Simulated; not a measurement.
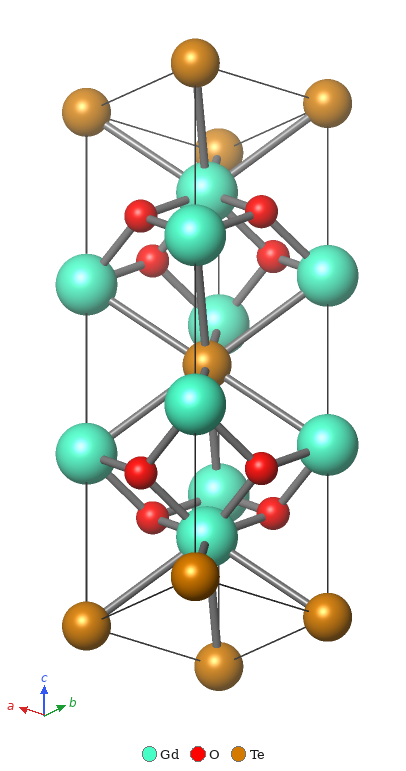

The structure above is drawn in ball-and-stick style and viewed from a general direction. The wireframe shows the conventional unit cell.

Question: Which compound is drawn?

Answer: Gd₂TeO₂. The cell holds 4 Gd, 2 Te, 4 O, counting shared atoms by their share.

Question: Identify the Bravais lattice.

Answer: Body-centred tetragonal.

Question: Determine the space group.

Answer: I4/mmm (No. 139), with Gd on 4e, O on 4d and Te on 2a.

The model was built from a structure type known for this compound. It was relaxed at fixed volume with DFT PBE, spin-orbit coupling, plane waves, PAW.

At this level of theory the cell isn't at rest (stretched, at -4 GPa), so its distances can differ from those at equilibrium, the more so the softer the solid.

The PBE fixed-volume relaxation with spin-orbit coupling behind this (5 atoms in its input) took 98 s (wall time) on 4 threads of AMD EPYC 9R45 (Zen 5), with a peak memory of 1.8 GiB. The host was shared, and the program was a development build.
